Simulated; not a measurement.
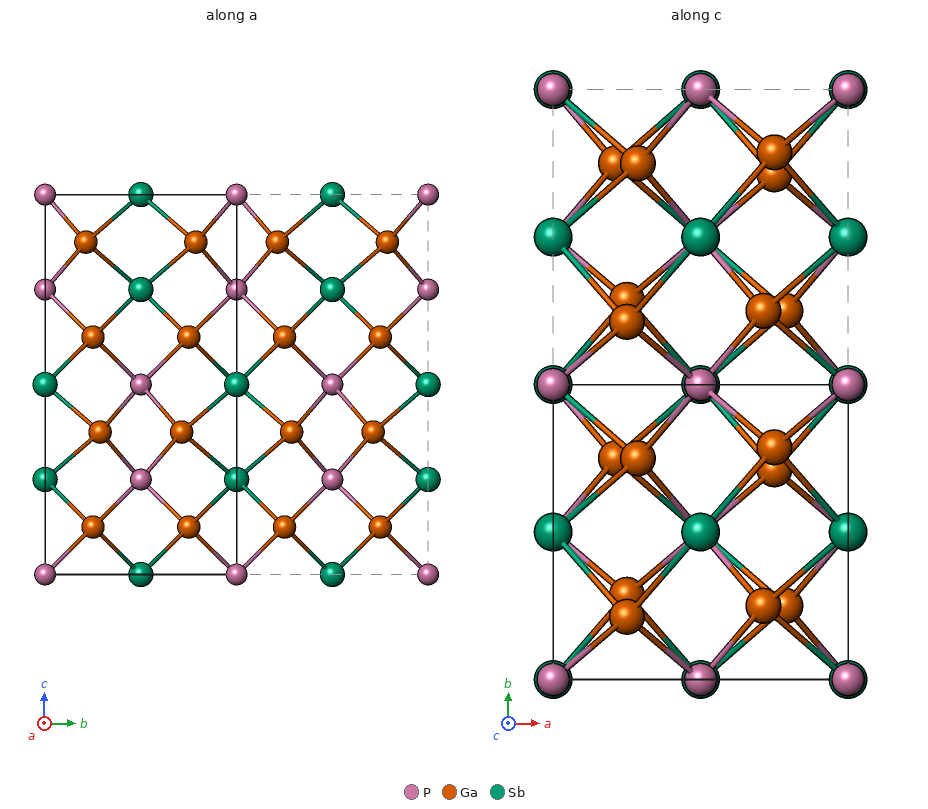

A ball-and-stick rendering, viewed along the a axis and along the c axis. The conventional unit cell (solid box) is repeated to 1×2×1 cells.

Ga2SbP, space group I-42d (No. 122), a = 5.80 Å, b = 5.80 Å, c = 11.50 Å, α = 90.00°, β = 90.00°, γ = 90.00°.

Electronic-structure method: difference of finished runs, DFT, HSE06, plane waves, PAW. Parameters: plane-wave cutoff 420 eV.

### Is it conducting or gapped at this level?

A semiconductor at this level, with a gap of 1.60 eV.

The cell started as a structure type filled with these elements by a generator (whether the compound takes this form wasn't checked). Earlier steps of the study, as a rule a relaxation of our own, may have changed the cell and positions, so they can lie some per cent off the listed ones. A calculation with the program used it as input.
